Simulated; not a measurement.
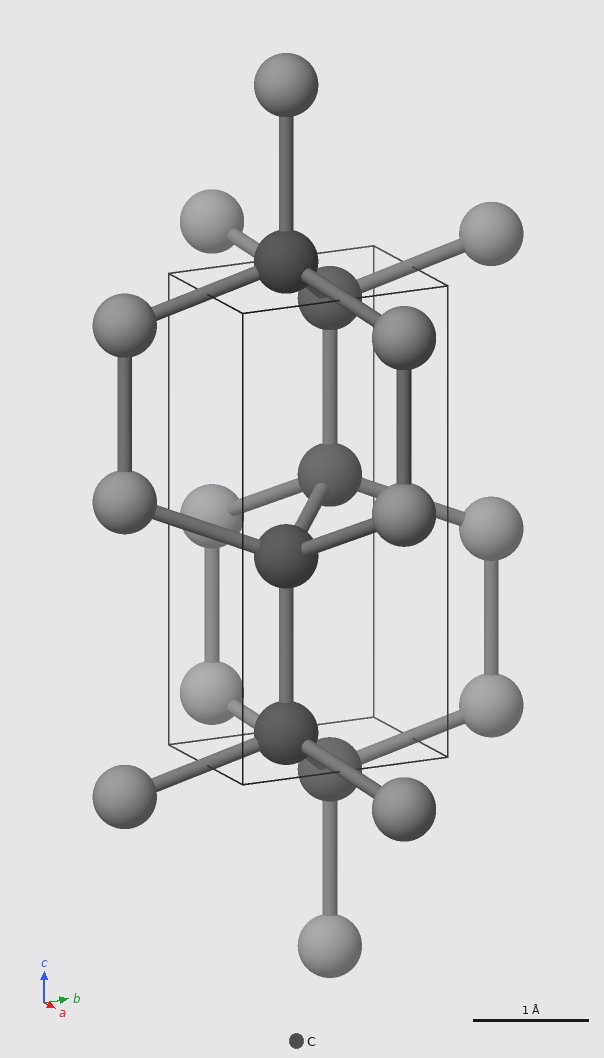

We look at a ball-and-stick model of the crystal slightly off an axis. The edges of the unit cell are marked. Outside the box, the atoms bonded to those within are drawn, in fainter colours.

C, a = 2.504 Å, b = 2.449 Å, c = 4.169 Å, α = 90.00°, β = 90.00°, γ = 117.84°. Strictly the space group is P2_1/m (No. 11, within 0.01 Å). It is a distorted form of a primitive hexagonal structure, space group P6_3/mmc (No. 194) within 0.25 Å: hexagonal diamond (lonsdaleite type). The structure comes from a structure type filled with this element by a generator (whether the element takes this form wasn't checked). The cell was then strained or its atoms displaced on purpose. It was the input of a calculation with the program.

This one geometry was computed with an electronic-structure code (DFT, plane waves, PAW) at three levels of theory: HSE06, r2SCAN and PBE. It was relaxed with r2SCAN and then strained.

Which level gives the highest pressure at this volume, and what does that say about its equilibrium volume?

Highest: PBE (5.1 GPa), which points to the largest equilibrium volume. Lowest, with the smallest volume: HSE06 (-4.9 GPa). Levels within 0.5 GPa of each other can't be told apart.

How does the band gap change with the level of theory?

PBE: a gap of 3.14 eV, indirect; r2SCAN: a gap of 3.41 eV, indirect; HSE06: a gap of 4.20 eV, indirect.

Collect the results in a table.

| level | cutoff (eV) | k-mesh of the run's cell | gap (eV) | pressure (GPa) |
| --- | --- | --- | --- | --- |
| HSE06 | 420 | 9×9×4 | 4.20 | -4.9 |
| r2SCAN | 500 | 12×12×6 | 3.41 | 0.9 |
| PBE | 420 | 12×12×6 | 3.14 | 5.1 |

Gaps are taken on the k-mesh, the band path or extra points of each run.

Wall times with 4 atoms in the input: PBE single point, 3.4 s; r2SCAN single point, 7.3 s; HSE06 single point, 52 s. They ran on 2 threads of Arm Neoverse V1. Launch command: `dft run input.yaml --threads 2 --pin off --max-ram 2211MiB --backend cpu --events-out ev --progress --plain --runs-dir out`. Each time covers all that its run computed. The hosts were shared, so the times are rough. The program was a development build.
